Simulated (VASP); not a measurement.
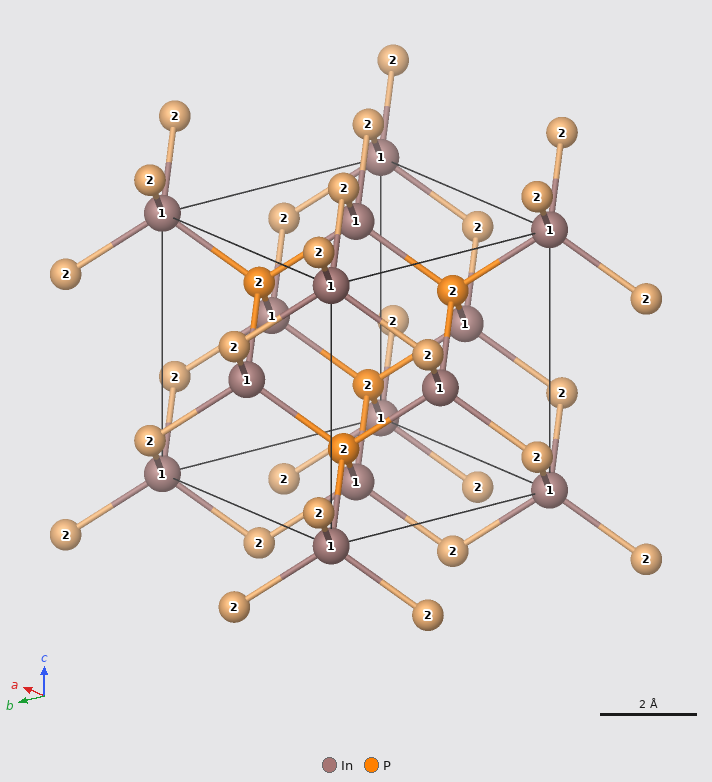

Fig. 1: The structure as given in the input (ball-and-stick view of the cell 4 times as large as that of the calculation, set on its symmetry axes, seen at an oblique angle; neighbours outside the cell are drawn fainter; atoms are numbered from 1 in the order of the input). Near neighbours in the crystal (not all of them lie inside the picture): In has 4 P at 2.51 Å; P has 4 In at 2.51 Å.

# Band-structure calculation of InP

- system: InP (2 atoms in the cell)
- method: DFT, PBE, plane waves, PAW (VASP 6.6.1)

The structure was built on a prototype by a generator. The geometry comes from this level: r2SCAN (a point of a series of strains). It belongs to a series of runs on one base structure; here: hydrostatic strain -2.0%.

**OSZICAR**
```
N       E                     dE             d eps       ncg     rms          rms(c)
DAV:   1     0.112548090576E+03    0.11255E+03   -0.82951E+03   928   0.124E+03
DAV:   2    -0.142708393221E+01   -0.11398E+03   -0.10988E+03  1048   0.298E+02
DAV:   3    -0.857475162904E+01   -0.71477E+01   -0.71167E+01  1232   0.734E+01
DAV:   4    -0.875712834237E+01   -0.18238E+00   -0.18233E+00  1136   0.128E+01
DAV:   5    -0.876623042068E+01   -0.91021E-02   -0.91019E-02  1408   0.242E+00    0.604E+00
DAV:   6    -0.835943821921E+01    0.40679E+00   -0.62148E-01  1480   0.134E+01    0.363E+00
DAV:   7    -0.832563837964E+01    0.33800E-01   -0.17544E-01  1368   0.349E+00    0.130E+00
DAV:   8    -0.832581770713E+01   -0.17933E-03   -0.17441E-02  1152   0.158E+00    0.381E-01
DAV:   9    -0.832640973641E+01   -0.59203E-03   -0.13476E-03  1160   0.375E-01    0.174E-01
DAV:  10    -0.832656153179E+01   -0.15180E-03   -0.27659E-04  1384   0.250E-01    0.108E-01
DAV:  11    -0.832663679906E+01   -0.75267E-04   -0.14090E-04  1088   0.113E-01    0.521E-02
DAV:  12    -0.832663611307E+01    0.68599E-06   -0.92679E-06  1040   0.260E-02    0.127E-02
DAV:  13    -0.832663649547E+01   -0.38240E-06   -0.18310E-06  1160   0.666E-03    0.907E-03
DAV:  14    -0.832663657270E+01   -0.77230E-07   -0.17795E-07  1240   0.440E-03
   1 F= -.83266366E+01 E0= -.83266366E+01  d E =-.199486E-11
       N       E                     dE             ncg
DAV:   1     0.112752875668E+04   -0.30936E+04      192
DAV:   2     0.452456828671E+03   -0.67507E+03      192
DAV:   3     0.405400968052E+03   -0.47056E+02      272
DAV:   4     0.404193592505E+03   -0.12074E+01      240
DAV:   5     0.404150124797E+03   -0.43468E-01      304
DAV:   6     0.404149430402E+03   -0.69440E-03      240
DAV:   7     0.404149401210E+03   -0.29192E-04      296
DAV:   8     0.404149400923E+03   -0.28762E-06      256
DAV:   9     0.404149400916E+03   -0.62651E-08      232
```

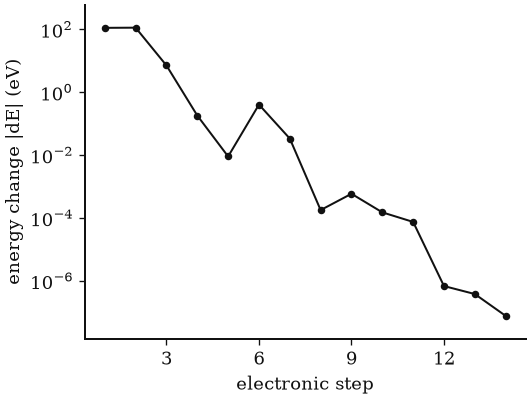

Fig. 2: Convergence of the self-consistent field: energy change |dE| against the electronic step. It takes 14 electronic steps. The density is held fixed in the first few steps, and dE rises again when its update begins.

**Parts of OUTCAR**
```
k-points           NKPTS =     29   k-points in BZ     NKDIM =     29   number of bands    NBANDS=     16

   NELECT =      18.0000    total number of electrons

   dimension x,y,z NGX =    30 NGY =   30 NGZ =   30
   dimension x,y,z NGXF=    60 NGYF=   60 NGZF=   60

  energy-cutoff  :      520.00
  volume of cell :       48.51
      direct lattice vectors                 reciprocal lattice vectors
     0.000000000  2.894711882  2.894711882    -0.172728762  0.172728762  0.172728762
     2.894711882  0.000000000  2.894711882     0.172728762 -0.172728762  0.172728762
     2.894711882  2.894711882  0.000000000     0.172728762  0.172728762 -0.172728762

 k-points in reciprocal lattice and weights: KPOINTS created by Atomic Simulation Env
   0.00000000  0.00000000  0.00000000       0.002
   0.12500000  0.00000000  0.00000000       0.016
   0.25000000  0.00000000  0.00000000       0.016
   0.37500000  0.00000000  0.00000000       0.016
   0.50000000  0.00000000  0.00000000       0.008
   0.12500000  0.12500000  0.00000000       0.012
   0.25000000  0.12500000  0.00000000       0.047
   0.37500000  0.12500000  0.00000000       0.047
   0.50000000  0.12500000  0.00000000       0.047
  -0.37500000  0.12500000  0.00000000       0.047
  -0.25000000  0.12500000  0.00000000       0.047
  -0.12500000  0.12500000  0.00000000       0.023
   0.25000000  0.25000000  0.00000000       0.012
   0.37500000  0.25000000  0.00000000       0.047
   0.50000000  0.25000000  0.00000000       0.047
  -0.37500000  0.25000000  0.00000000       0.047
  -0.25000000  0.25000000  0.00000000       0.023
   0.37500000  0.37500000  0.00000000       0.012
   0.50000000  0.37500000  0.00000000       0.047
  -0.37500000  0.37500000  0.00000000       0.023
   0.50000000  0.50000000  0.00000000       0.006
   0.37500000  0.25000000  0.12500000       0.047
   0.50000000  0.25000000  0.12500000       0.094
  -0.37500000  0.25000000  0.12500000       0.047
   0.50000000  0.37500000  0.12500000       0.047
  -0.37500000  0.37500000  0.12500000       0.094
  -0.25000000  0.37500000  0.12500000       0.047
  -0.37500000  0.50000000  0.12500000       0.023
  -0.25000000  0.50000000  0.25000000       0.012

 E-fermi :   6.0373

 k-point     1 :       0.0000    0.0000    0.0000
  band No.  band energies     occupation
      1      -8.6641      2.00000
      2      -8.6641      2.00000
      3      -8.6641      2.00000
      4      -8.4925      2.00000
      5      -8.4925      2.00000
      6      -6.1747      2.00000
      7       5.6023      2.00000
      8       5.6023      2.00000
      9       5.6023      2.00000
     10       6.5148      0.00000
     11       9.6901      0.00000
     12       9.6901      0.00000
     13       9.6901      0.00000
     14      14.3577      0.00000
     15      15.1086      0.00000
     16      15.1086      0.00000

 k-point     2 :       0.1250    0.0000    0.0000
  band No.  band energies     occupation
      1      -8.6866      2.00000
      2      -8.6556      2.00000
      3      -8.6556      2.00000
      4      -8.4925      2.00000
      5      -8.4925      2.00000
      6      -5.9851      2.00000
      7       4.0661      2.00000
      8       5.4041      2.00000
      9       5.4041      2.00000
     10       7.4052      0.00000
     11       9.8767      0.00000
     12       9.9809      0.00000
     13       9.9809      0.00000
     14      14.4475      0.00000
     15      14.4475      0.00000
     16      15.1330      0.00000

 k-point     3 :       0.2500    0.0000    0.0000
  band No.  band energies     occupation
      1      -8.7372      2.00000
      2      -8.6377      2.00000
      3      -8.6377      2.00000
      4      -8.4896      2.00000
      5      -8.4896      2.00000
      6      -5.4552      2.00000
      7       2.0880      2.00000
      8       5.0114      2.00000
      9       5.0114      2.00000
     10       7.5033      0.00000
     11      10.4158      0.00000
     12      10.4158      0.00000
     13      11.0275      0.00000
     14      14.2226      0.00000
     15      14.2226      0.00000
     16      14.8203      0.00000

 k-point     4 :       0.3750    0.0000    0.0000
  band No.  band energies     occupation
      1      -8.7837      2.00000
      2      -8.6242      2.00000
      3      -8.6242      2.00000
      4      -8.4819      2.00000
      5      -8.4819      2.00000
      6      -4.7397      2.00000
      7       0.4173      2.00000
      8       4.6930      2.00000
      9       4.6930      2.00000
     10       7.2846      0.00000
     11      10.4695      0.00000
     12      10.4695      0.00000
     13      12.3714      0.00000
     14      14.6537      0.00000
     15      15.1892      0.00000
     16      15.1892      0.00000

 k-point     5 :       0.5000    0.0000    0.0000
  band No.  band energies     occupation
      1      -8.8022      2.00000
      2      -8.6201      2.00000
      3      -8.6201      2.00000
      4      -8.4770      2.00000
      5      -8.4770      2.00000
      6      -4.3241      2.00000
      7      -0.3290      2.00000
      8       4.5755      2.00000
      9       4.5755      2.00000
     10       7.1910      0.00000
     11      10.4140      0.00000
     12      10.4140      0.00000
     13      12.7729      0.00000
     14      15.2571      0.00000
     15      16.3317      0.00000
     16      16.3317      0.00000

 [... the levels of 23 k-points are left out ...]

 k-point    29 :      -0.2500    0.5000    0.2500
  band No.  band energies     occupation
      1      -8.8373      2.00000
      2      -8.5958      2.00000
      3      -8.5557      2.00000
      4      -8.5163      2.00000
      5      -8.4756      2.00000
      6      -3.5349      2.00000
      7      -0.1519      2.00000
      8       2.4929      2.00000
      9       2.5214      2.00000
     10       9.8933      0.00000
     11      10.1299      0.00000
     12      11.2620      0.00000
     13      11.8109      0.00000
     14      16.0818      0.00000
     15      17.0457      0.00000
     16      17.8139      0.00000

  Total        1.8936370      1.8936370      1.8936370      0.0000000     -0.0000000      0.0000000
  in kB       62.5404902     62.5404902     62.5404902      0.0000000     -0.0000000      0.0000000
  external PRESSURE =      62.5404902 kB  Pullay stress =       0.0000000 kB

 POSITION                                       TOTAL-FORCE (eV/Angst)
 -----------------------------------------------------------------------------------
      0.00000      0.00000      0.00000         0.000000      0.000000      0.000000
      1.44736      1.44736      1.44736        -0.000000     -0.000000     -0.000000
 -----------------------------------------------------------------------------------
    total drift:                               -0.000000     -0.000000     -0.000000

  FREE ENERGIE OF THE ION-ELECTRON SYSTEM (eV)
  ---------------------------------------------------
  free  energy   TOTEN  =        -8.3266365727 eV

  energy  without entropy=       -8.3266365727  energy(sigma->0) =       -8.32663657
```

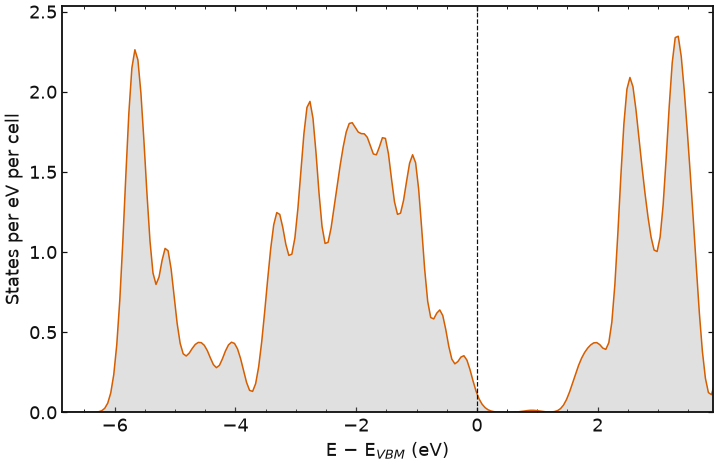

Fig. 3: Density of states (the curve is built from the levels of the k mesh with Gaussians 0.3 eV wide, which also blur the band edges), with energies from the valence-band top. There is a gap of 0.91 eV on the k-point mesh. Small ripples come from the finite k-point mesh.

The run was set up as follows.

**INCAR**
```
ENCUT = 520.000000
SIGMA = 0.020000
EDIFF = 1.00e-07
GGA = PE
PREC = Accurate
IBRION = -1
ISIF = 2
ISMEAR = -1
NBANDS = 16
NELM = 120
NSW = 0
LASPH = .TRUE.
LCHARG = .TRUE.
LELF = .TRUE.
LWAVE = .FALSE.
LREAL = .FALSE.
```

**KPOINTS**
```
KPOINTS created by Atomic Simulation Environment
0
Gamma
8 8 8
0 0 0
```

**KPOINTS_OPT**
```
special points
6
Reciprocal
0.0000000000 0.0000000000 0.0000000000 1
-0.5000000000 -0.5000000000 0.0000000000 1
-0.3750000000 -0.3750000000 0.2500000000 1
-0.3750000000 0.0000000000 0.3750000000 1
0.0000000000 0.0000000000 0.5000000000 1
-0.5000000000 -0.2500000000 0.2500000000 1
```

**POSCAR**
```
In P
 1.0000000000000000
     0.0000000000000000    2.8947118821000002    2.8947118821000002
     2.8947118821000002    0.0000000000000000    2.8947118821000002
     2.8947118821000002    2.8947118821000002    0.0000000000000000
 In  P
   1   1
Cartesian
  0.0000000000000000  0.0000000000000000  0.0000000000000000
  1.4473559410500001  1.4473559410500001  1.4473559410500001
```

Command:
```bash
mpirun -np 1 vasp_std
```

**Summary**

```tsv
quantity	value
outcome	converged
space group (tolerance 0.01 Å)	F-43m (216)
electrons treated	18
free energy	−8.3266 eV
Fermi energy	6.037 eV
band gap	0.91 eV
pressure	6.25 GPa
largest force (length of the vector)	under 0.001 eV/Å
hardware	1 CPU thread, shared host
wall time	30 s
peak memory	0.19 GiB
```

The cell is under a pressure of 6.3 GPa at this level, so it is not at its volume of zero pressure.

Hardware used: one MPI rank of Intel Xeon Platinum 8488C. The machine was shared with other jobs.
